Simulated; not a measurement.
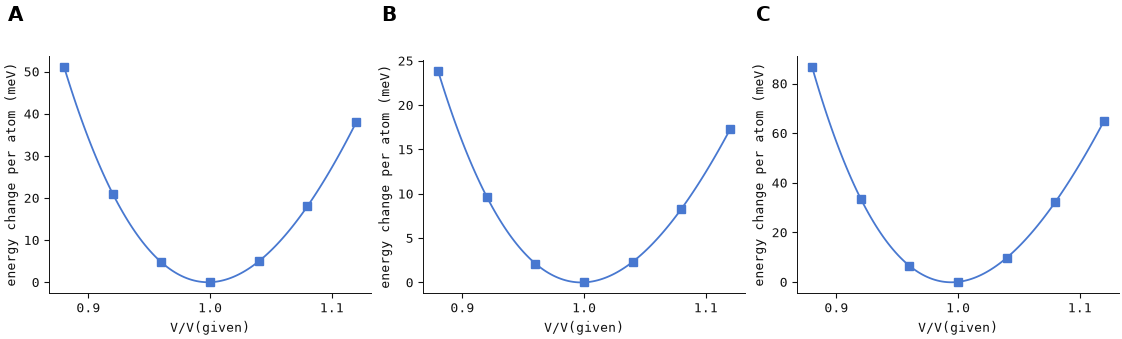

Each panel shows the energy change per atom against V/V(given) for one of these solids: Be, Im-3m (No. 229), 7.8 Å³/atom; Bi, Fm-3m (No. 225), 31.8 Å³/atom; Mg, Fd-3m (No. 227), 40.4 Å³/atom.

Calculation: plane-wave DFT, scalar-relativistic PAW made under PBE with cores redone for the functional, no dispersion; the given relaxed cell is scaled uniformly, energy at zero smearing counts from the unscaled cell, pressure at the given Fermi-Dirac smearing is positive in compression. Level: PBE, no spin polarisation.

Q: Which panel belongs to which solid?

A: A is Be (energy change per atom from 0.00 meV to 51.14 meV, V0 7.813 Å³/atom, B0 124 GPa); B is Mg (energy change per atom from 0.00 meV to 23.86 meV, V0 40.33 Å³/atom, B0 11.1 GPa); C is Bi (energy change per atom from 0.00 meV to 86.74 meV, V0 31.67 Å³/atom, B0 52.2 GPa).

Time and hardware: 21 timed runs behind this (PBE equation of state) took 1.2 to 4.7 s of wall time each (median 2.3 s), on one thread of Intel Xeon Platinum 8259CL (Skylake/Cascade Lake). The hosts were shared with other jobs. The program was a development build.
